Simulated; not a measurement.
**SnO: density, localisation and related maps**

Input file:

```
crystal:
  lattice:
    - [3.1314359396, 0.0, 0.0]
    - [0.0, 3.1314359396, 0.0]
    - [0.0, 0.0, 3.1314359396]
  atoms:
    - { symbol: Sn, position: [0.5, 0.5, 0.5] }
    - { symbol: O, position: [0.0, 0.0, 0.0] }
basis:
  ecutwfc: 420
kpoints:
  mp_grid: { grid: [18, 18, 18] }
hamiltonian:
  xc: pbe
scf:
  occupations: { method: gaussian, width: 0.1 }
output:
  forces: true
  stress: true
  eigenvalues: true
  write_density: true
  write_potential: true
  elf: true
  volumetric_format: npy
relax:
  adjacent_minimum: "off"
  f_tol: 0.01
  max_steps: 80
  cell: { stress_tol: 0.05 }
```

Run with:

```sh
dft run input.yaml --threads 1 --pin off --max-ram 2048MiB --backend cpu --events-out ev --progress --plain --runs-dir out
```

Below, planes, directions and counts refer to the conventional cell (a = 3.13 Å, b = 3.13 Å, c = 3.13 Å, α = 90.00°, β = 90.00°, γ = 90.00°).

The fields are those of the relaxed geometry.

Space group Pm-3m; a structure generated by program, which may or may not match a known phase.

Level of theory: DFT PBE, scalar-relativistic, plane waves, PAW.

In a PAW calculation such maps are meaningful between the atoms, not at the nuclei.

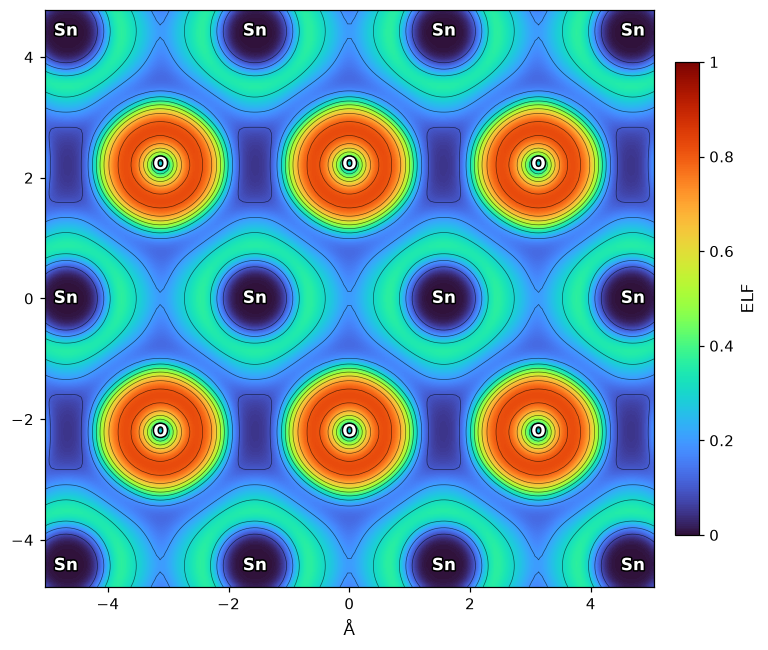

Figure 1. Electron localisation function on the (101̄) plane of the conventional cell.

**Read the bonding off the picture.**

The plane passes through Sn and O nuclei. Sn–O (2.71 Å): the ELF is about 0.15 at the midpoint: no localised pair shows between them.

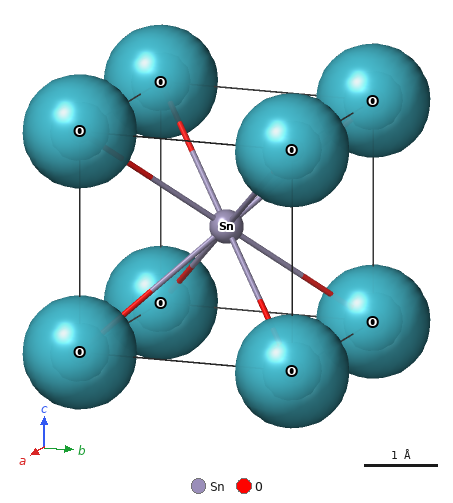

Figure 2. Isosurface of the ELF at 0.75 (cyan), seen slightly off an axis. Core shells and regions of very low density are left out. Sticks mark near contacts.

**Describe the localisation domains.**

At this value the surface marks out one region wrapped around O (its valence shell), counted in one cell of 2 atoms. Regions shared between cells count once.

**Metal or insulator at this level of theory?**

It has no gap at the Fermi level at this level of theory.

Time and hardware: the PBE cell relaxation behind this (2 atoms in its input) took 11 s (wall time) on one thread of Arm Neoverse V2, with a peak memory of 0.38 GiB. The host was shared, so the time is rough. The program was a development build.
